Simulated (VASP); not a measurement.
```
CELL_PARAMETERS angstrom
2.83633 0.00000 0.00000
-1.41816 2.45633 0.00000
0.00000 0.00000 2.76811
ATOMIC_POSITIONS crystal
Cu 0.00000 0.00000 0.00000
O 0.66667 0.33333 0.50000
```

Space group P-6m2; a generated structure, not necessarily the stable one; built by placing these elements on a known structure type; computed pressure about −16 GPa in this cell.

Level of theory: Kohn-Sham DFT of a periodic cell, LDA, VASP PAW LDA potentials, recommended (VASP).

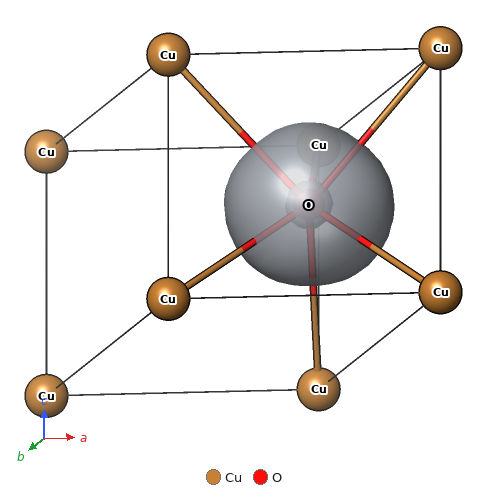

CuO. Isosurface of the ELF at 0.6 (grey), seen at an oblique angle. Core shells and regions of very low density are left out. Sticks mark near contacts.

Core electrons are frozen (PAW), and the valence fields are smoothed inside the atomic spheres.

> What do the ELF domains correspond to?

The ELF exceeds this value in one region wrapped around O (its valence shell), counted in one cell of 2 atoms. Any copies at cell faces, edges or corners count once.

Values along some short contacts:
Cu–O (2.14 Å): the ELF peaks at about 0.80 in the valence shell of O, 0.6 Å from its nucleus, and is about 0.20 at the midpoint (no shared electron pair shows on this line).

Cost: the VASP run behind this (2 atoms in its input) took 12 s (wall time) on one MPI rank of AMD EPYC 9R45 (Zen 5). The command was `mpirun -np 1 vasp_std > vasp.out`. The host was shared with other jobs.
